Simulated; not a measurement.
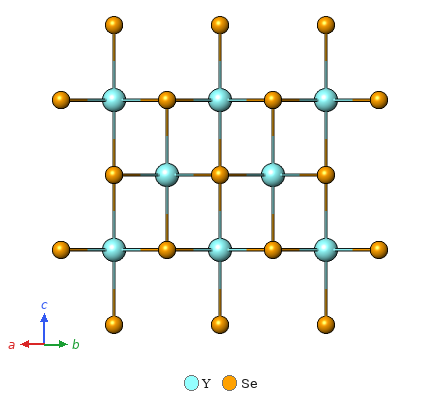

The structure, seen along [110]; the drawing may span several cells.

Structure (in its standard cell), the geometry relaxed with the program, DFT, PAW plane waves, r2scan; the starting structure was generated, so it need not be a known form of this composition:

```cif
data_structure
_symmetry_space_group_name_H-M 'Fm-3m'
_symmetry_Int_Tables_number 225
_cell_length_a 5.7612
_cell_length_b 5.7612
_cell_length_c 5.7612
_cell_angle_alpha 90.000
_cell_angle_beta 90.000
_cell_angle_gamma 90.000
_cell_volume 191.22
loop_
_atom_site_label
_atom_site_type_symbol
_atom_site_symmetry_multiplicity
_atom_site_Wyckoff_symbol
_atom_site_fract_x
_atom_site_fract_y
_atom_site_fract_z
_atom_site_occupancy
Y1 Y 4 a 0.00000 0.00000 0.00000 1
Se1 Se 4 b 0.50000 0.00000 0.00000 1
```

> What does the kinematic electron diffraction pattern along [110] look like at 80 kV (B = 0.3 Å²)?

The spots form a centred rectangular net with both shortest vectors at d = 3.33 Å, 70.5° apart. They are -1 1 -1 (weak) and -1 1 1 (weak). The pattern has symmetry 2mm. The lattice centring (F) removes all reflections that break h + k = 2n, h + l = 2n; reflections such as 3 -3 -1, 3 -3 1, 1 -1 -5 are allowed by the space group alone, but for these atoms absent or too weak to see.

Strongest reflections with d > 1.02 Å, one of each family (|F|² from tabulated Gaussian fits of the electron scattering factors, times a small damping for the curvature of the Ewald sphere):

| hkl | d (Å) | I (strongest = 100) |
| --- | --- | --- |
| 0 0 2 | 2.881 | 100 |
| 2 -2 0 | 2.037 | 53 |
| 2 -2 2 | 1.663 | 34 |
| 0 0 4 | 1.440 | 24 |
| 2 -2 4 | 1.176 | 14 |
| 1 -1 1 | 3.326 | 2 |

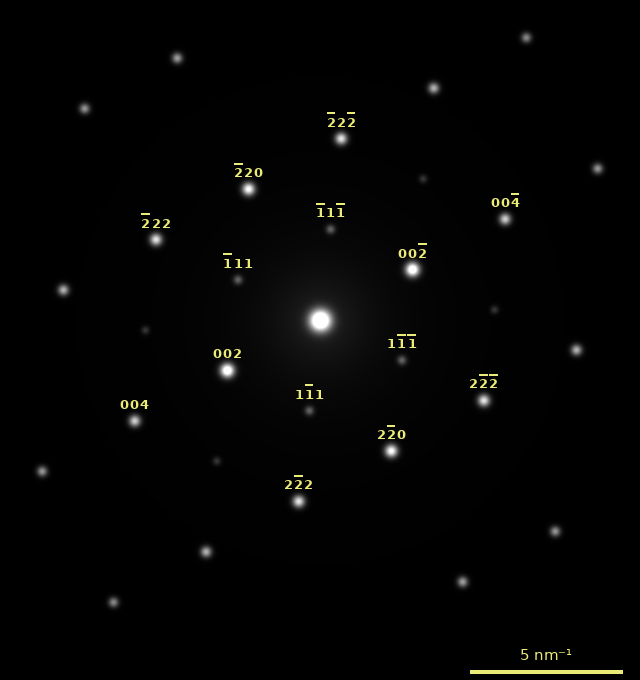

Calculated pattern, seen from the source side with [110] pointing towards the source.

Cost: the run behind this (2 atoms in its input) took 24 s of wall time on 2 threads (processor not recorded). The command was `dft run input.yaml --threads 2 --pin off --max-ram 3584MiB --backend cpu --events-out ev --progress --plain --runs-dir out`. The program was a development build.
